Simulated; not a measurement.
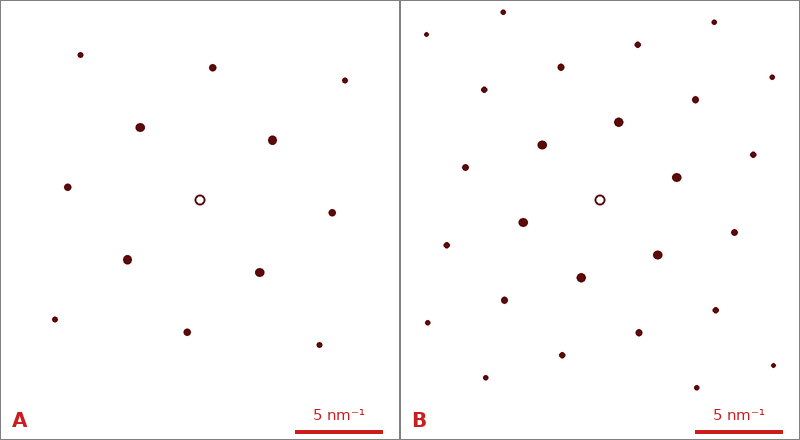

Kinematic electron diffraction patterns (200 kV, B = 0.5 Å², same scale, each along a low-index zone) of two structures of composition CoH, each relaxed at zero pressure with DFT PBE, scalar-relativistic, plane waves, PAW. Each run keeps the magnetic state that it reached.

The structures (standard cells):
1. P6_3/mmc (No. 194), a = 2.513 Å, c = 4.940 Å (hexagonal axes), 4 atoms; generated start, possibly hypothetical
2. Fm-3m (No. 225), a = 3.702 Å, 8 atoms; generated start, possibly hypothetical

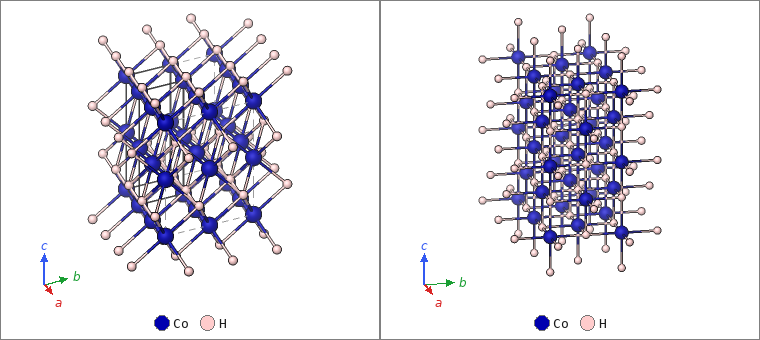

Drawings of the structures 1 to 2, from left to right (each may span several cells).

### Which pattern belongs to which structure, and along which zone?

A is structure 2 along [001] or an equivalent direction: square net of 2 0 0 at d = 1.85 Å and 0 2 0 at d = 1.85 Å, 90.0° apart. B is structure 1 along [001]: hexagonal net of 1 -1 0 at d = 2.18 Å and 1 0 0 at d = 2.18 Å, 60.0° apart.

### Which structure lies lowest at this level of theory, and by how much?

Structure 2 (Fm-3m, 6.34 Å³ an atom) is the lowest of these; structure 1 (P6_3/mmc, 6.76 Å³ an atom) lies about 230 meV an atom higher. These are static energies at 0 K; other structures, not shown, may lie lower still.

Of two timed runs behind this (PBE cell relaxation; inputs of 4 to 6 atoms), the shorter took 47 s of wall time and the longer 58 s, on 2 threads of Intel Xeon 6975P-C (Granite Rapids). Launch command: `dft run input.yaml --threads 2 --pin off --max-ram 4096MiB --backend cpu --events-out ev --progress --plain --runs-dir out`. The hosts were shared with other jobs. The program was a development build.
